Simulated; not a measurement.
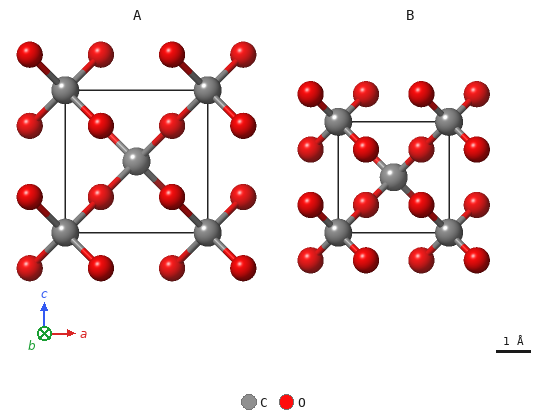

Two geometries of a crystal of CO2 (built on the cuprite_224 type) (coarse preliminary run), drawn at one scale. One is the start of a relaxation, the other its converged end. The picture is a ball-and-stick view of the cell of the calculation, seen along the b axis.

Level of theory: DFT PBE, scalar-relativistic, plane waves, PAW. (plane-wave cutoff 420 eV; k-point mesh 4 × 4 × 4; occupations gaussian; smearing width 0.1 eV; collinear spin; cell and atoms relaxed; force threshold 0.04 eV/Å; at most 70 steps)

Which of the two is the end point?

Answer. Structure B is the relaxed one. Case: anti-cuprite type (Pn-3m, No. 224). No atom moves by more than 0.005 Å relative to the cell. Cell: a = b = c 4.254 → 3.310 Å (−22.2 %). Volume −52.9 %. Near-neighbour distances that change, for instance: C–O 1.842 → 1.433 Å. The space group stays Pn-3m (No. 224). Over 7 accepted moves (9 points after the start) the energy falls by 1411 meV per atom. All forces vanish by symmetry, so only the cell relaxes. Pressure: −28.48 GPa at the start and 0.01 GPa at the end. At 2 points the geometry stayed and the basis and grid were re-selected for the new cell (energy shift of 5.5 meV per atom at most each time). The program noted that the starting moments weren't kept.

Time and hardware: the PBE cell relaxation behind this (6 atoms in its input) took 14 s (wall time) on one thread of Intel Xeon 6975P-C (Granite Rapids), with a peak memory of 0.35 GiB. Command: `dft run input.yaml --threads 1 --pin off --max-ram 2560MiB --backend cpu --events-out ev --progress --plain --runs-dir out`. The host was shared, and the program was a development build.
